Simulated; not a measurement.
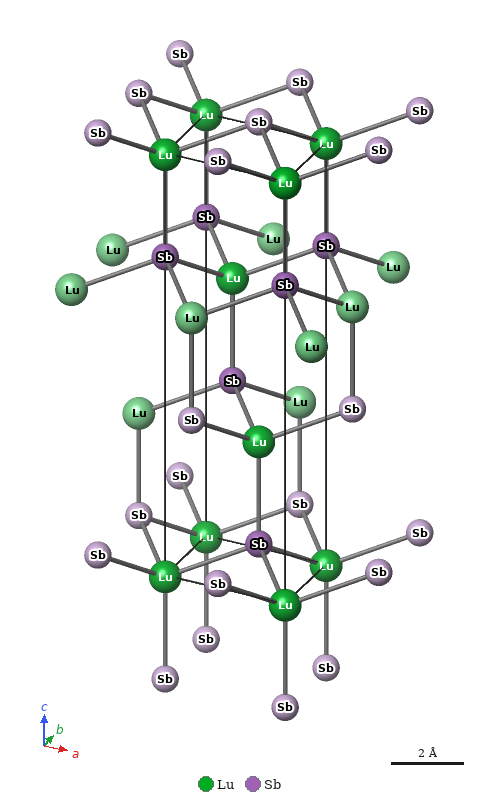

The structure above is drawn in ball-and-stick style and viewed slightly off an axis. The lines enclose the conventional unit cell; boundary atoms appear with their images. Every bond is drawn to its end, so some atoms lie outside the box, in fainter colours.

LuSb, space group R3m (No. 160), a = 4.678 Å, b = 4.678 Å, c = 12.175 Å, α = 90.00°, β = 90.00°, γ = 120.00°. The structure comes from a structure type filled with these elements by a generator (whether the compound takes this form wasn't checked). The cell was then strained or its atoms displaced on purpose. A calculation with the program used it as input.

This one geometry was computed with an electronic-structure code (DFT, plane waves, PAW) at three levels of theory: PBE, r2SCAN and HSE06. It was relaxed with r2SCAN and then strained.

> How does the band gap change with the level of theory?

PBE: a gap of 1.38 eV, direct; r2SCAN: a gap of 1.68 eV, direct; HSE06: a gap of 2.02 eV, direct.

> Collect the results in a table.

| level | cutoff (eV) | k-mesh of the run's cell | gap (eV) | pressure (GPa) |
| --- | --- | --- | --- | --- |
| PBE | 420 | 6×6×6 | 1.38 | 1.5 |
| r2SCAN | 500 | 6×6×6 | 1.68 | 0.9 |
| HSE06 | 420 | 4×4×4 | 2.02 | 1.6 |

Gaps are taken on the k-mesh, the band path or extra points of each run.

Wall-clock times with 2 atoms in the input: PBE single point, 4.2 s; r2SCAN single point, 8.9 s; HSE06 single point, 56 s. They ran on 4 threads (processor not recorded). The times give a sense of scale, and aren't a controlled comparison. The program was a development build.
